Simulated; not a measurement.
## Electronic structure of Ta7N8 in real space

Input file:

```
crystal:
  lattice:
    - [0.0, 4.41, 4.41]
    - [4.41, 0.0, 4.41]
    - [4.41, 4.41, 0.0]
  atoms:
    - { symbol: Ta, position: [0.0, 0.0, 0.5] }
    - { symbol: Ta, position: [0.0, 0.5, 0.0] }
    - { symbol: Ta, position: [0.0, 0.5, 0.5] }
    - { symbol: Ta, position: [0.5, 0.0, 0.0] }
    - { symbol: Ta, position: [0.5, 0.0, 0.5] }
    - { symbol: Ta, position: [0.5, 0.5, 0.0] }
    - { symbol: Ta, position: [0.5, 0.5, 0.5] }
    - { symbol: "N", position: [0.25, 0.25, 0.25] }
    - { symbol: "N", position: [0.25, 0.25, 0.75] }
    - { symbol: "N", position: [0.25, 0.75, 0.25] }
    - { symbol: "N", position: [0.25, 0.75, 0.75] }
    - { symbol: "N", position: [0.75, 0.25, 0.25] }
    - { symbol: "N", position: [0.75, 0.25, 0.75] }
    - { symbol: "N", position: [0.75, 0.75, 0.25] }
    - { symbol: "N", position: [0.75, 0.75, 0.75] }
scf:
  occupations: { method: gaussian, width: 0.2 }
output:
  forces: true
  stress: true
  eigenvalues: true
  write_density: true
  write_potential: true
  elf: true
  volumetric_format: npy
kpoints:
  mp_grid: { grid: [12, 12, 12] }
hamiltonian:
  xc: pbesol
relax:
  f_tol: 0.003
  max_steps: 60
  cell: { stress_tol: 0.05 }
```

Run with:

```sh
dft run input.yaml --threads 8 --pin off --max-ram 24576MiB --backend cpu --events-out ev --progress --plain --runs-dir out
```

Below, planes, directions and counts refer to the conventional cell (a = 8.65 Å, b = 8.65 Å, c = 8.65 Å, α = 90.00°, β = 90.00°, γ = 90.00°).

The fields are those of the run's last geometry, not of the input's.

Space group Fm-3m; a generated structure, not necessarily the stable one; computed without spin polarisation.

The calculation used DFT PBEsol, scalar-relativistic, plane waves, PAW.

Core electrons are frozen (PAW), and the valence fields are smoothed inside the atomic spheres.

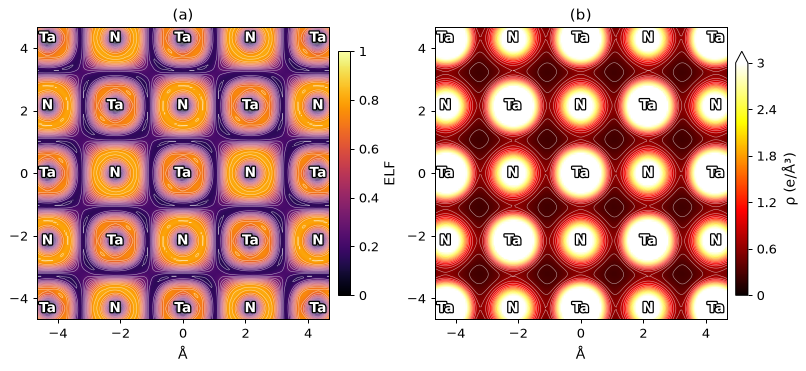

Figure 1. (a) ELF; (b) valence charge density (pseudo) on the (100) plane of the conventional cell.

**What do the fields say about this system?**

- The section cuts through Ta and N sites.
- Ta–N (2.16 Å): ρ at the midpoint is about 0.59 e/Å³; the ELF peaks at about 0.80 in the valence shell of N, 0.6 Å from its nucleus, and is about 0.15 at the midpoint (no localised pair shows between them).
- Ta–Ta (3.06 Å): ρ is about 0.25 e/Å³ halfway; the ELF is about 0.20 at the midpoint (no localised pair shows between them).
- Between the atoms the lowest density in this plane is 0.25 e/Å³.
- The features right at Ta lie inside the PAW spheres, where the map follows smoothed inner orbitals and isn't to be read closely.

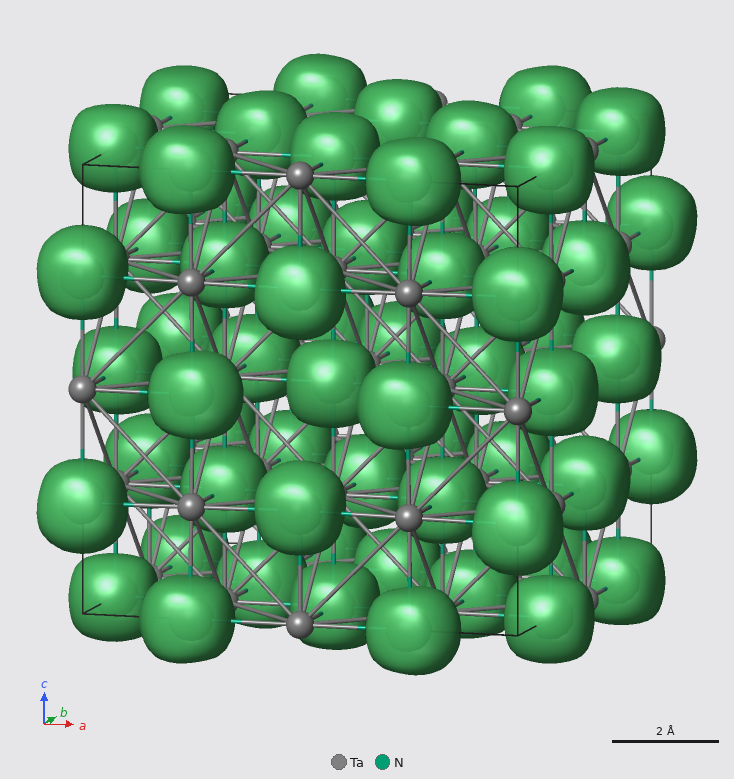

Figure 2. Isosurface of the ELF at 0.65 (green), seen slightly off an axis. Only the valence region is drawn (cores and ρ < 0.01 e/Å³ removed). Sticks mark near contacts.

**Describe the localisation domains.**

The surface consists of 32 regions wrapped around N (the valence shell of each), counted in one cell of 60 atoms. Any copies at cell faces, edges or corners count once.

**Does the calculation make it a metal, or give it a gap?**

It has no gap at the Fermi level in this calculation; for some compounds with open d or f shells that is a failure of the functional, or of the magnetic order tried, and not a property.

The PBEsol cell relaxation behind this (15 atoms in its input) needed 92 s of wall time on 8 threads of AMD EPYC 7R13 (Zen 3), with a peak memory of 1.5 GiB. The host was shared with other jobs. The program was a development build.
